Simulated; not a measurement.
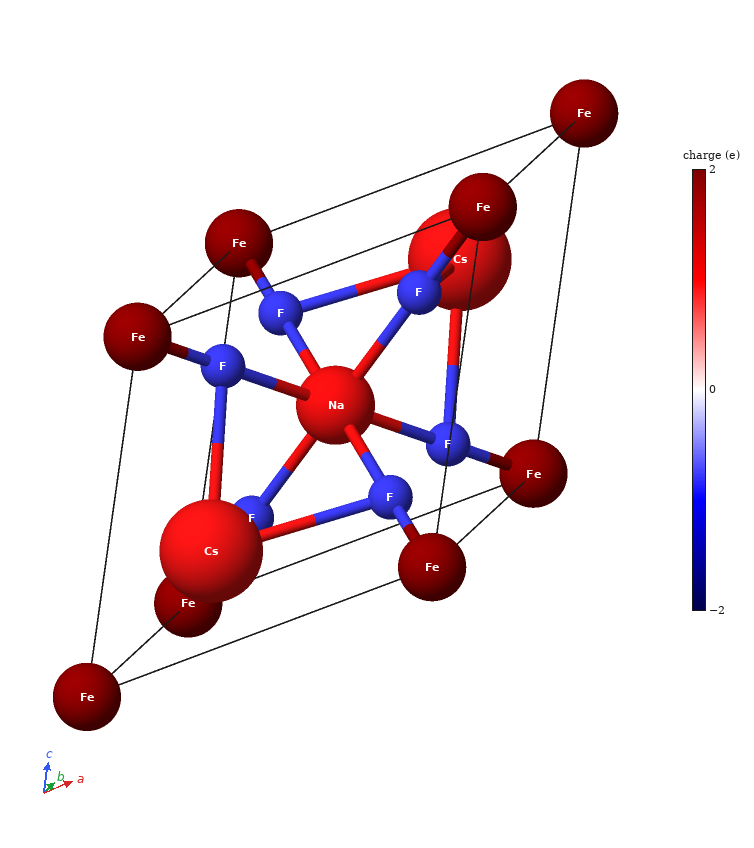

Shown here is a ball-and-stick view of the crystal, taken slightly off an axis. The edges of the simulation cell are marked. The atoms of this Cs2NaFeF6 cell are coloured by their Bader charge.

Electronic-structure method: unnamed code, DFT, PAW plane waves, r2SCAN. Parameters: plane waves up to 500 eV, 7×7×7 k-points, Fermi-Dirac smearing of 0.1 eV, no spin polarisation (a spin-restricted run, not always the ground state).

What do the colours say about charge transfer?

Answer. Most positive: Fe; most negative: F. Charges: about Cs +0.9 e; Na +0.9 e; Fe +1.8 e; F -0.8 e.

Origin: a generated cell, made by putting these elements into a known structure type (the compound may or may not exist in this form); unrelaxed. The program was used for an electronic-structure calculation on it.

Time and hardware: the run behind this (10 atoms in its input) took 92 s of wall time on one thread (processor not recorded). The program was a development build.
